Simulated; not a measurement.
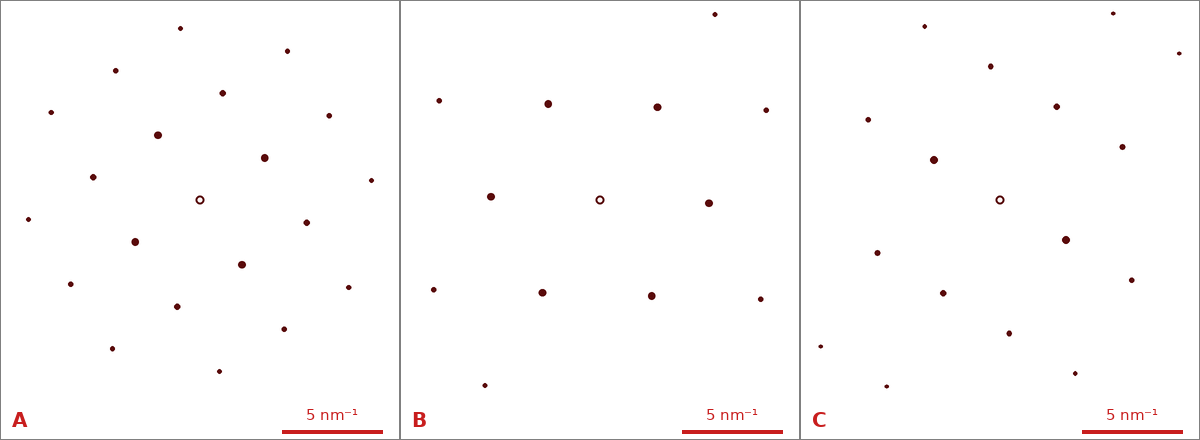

The patterns are kinematic simulations for 200 kV electrons (no multiple scattering; isotropic B = 0.5 Å²).

All three come from Mo, space group Pm-3m (No. 221), a = 2.592 Å. Structure: the geometry relaxed with the program, DFT r2SCAN, scalar-relativistic, plane waves, PAW; the starting structure was generated, so it need not be a known form of this composition.

```cif
data_structure
_symmetry_space_group_name_H-M 'Pm-3m'
_symmetry_Int_Tables_number 221
_cell_length_a 2.5917
_cell_length_b 2.5917
_cell_length_c 2.5917
_cell_angle_alpha 90.000
_cell_angle_beta 90.000
_cell_angle_gamma 90.000
_cell_volume 17.41
loop_
_atom_site_label
_atom_site_type_symbol
_atom_site_symmetry_multiplicity
_atom_site_Wyckoff_symbol
_atom_site_fract_x
_atom_site_fract_y
_atom_site_fract_z
_atom_site_occupancy
Mo1 Mo 1 a 0.00000 0.00000 0.00000 1
```

Assign the zone axes [001], [110], [111] to A, B and C.

Answer. A is [001]: square net of 1 0 0 at d = 2.59 Å and 0 1 0 at d = 2.59 Å, at 90.0°. B is [111]: hexagonal net of -1 1 0 at d = 1.83 Å and -1 0 1 at d = 1.83 Å, at 60.0°. C is [110]: rectangular net of 0 0 1 at d = 2.59 Å and 1 -1 0 at d = 1.83 Å, at 90.0°.

Run time: the r2SCAN cell relaxation behind this took 22 s of wall time on one thread (processor not recorded). The program was a development build.
